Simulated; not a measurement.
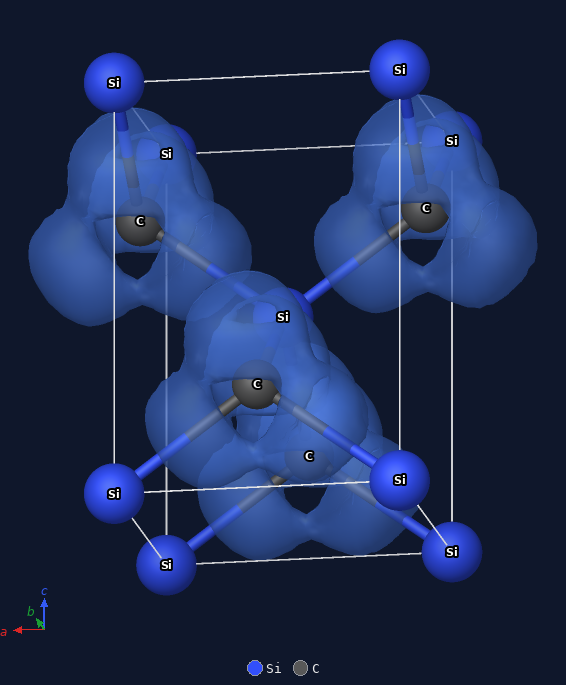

Figure 1: SiC. Isosurface of the electron localisation function at 0.75 (blue), seen at an oblique angle. Only the valence region is drawn (cores and ρ < 0.01 e/Å³ removed). Sticks mark near contacts.

Space group I-4m2; started from the zincblende prototype, which need not be the ambient phase; changed on purpose from its base cell (epitaxial xy strain -2.0%); computed pressure about 5 GPa in this cell.

All numbers below come from an electronic-structure code, DFT, HSE06, plane waves, PAW.

```
Si C
1.0
     2.13449    2.13449    0.00000
    -2.13449    2.13449    0.00000
     0.00000    0.00000    4.41174
Si C
2 2
Cartesian
  0.0000 0.0000 0.0000
  0.0000 2.1345 2.2059
  1.0672 1.0672 1.1029
  -1.0672 1.0672 3.3088
```

**Identify the bonds, lone pairs and shells in this picture.**

The ELF exceeds this value in two regions on C in which the atom's valence shell and bonds are merged, counted in one cell of 4 atoms. Regions shared between cells count once. Along the contacts the grid gives the following. Si–C (1.87 Å): the ELF peaks at about 0.95 between the atoms, as expected for localised, covalent bonding.

Time and hardware: the HSE06 single point behind this (2 atoms in its input) took 33 s on one NVIDIA H100 GPU, with 2 threads of AMD EPYC 7R13 (Zen 3). The host was shared, so the time is rough. The program was a development build.
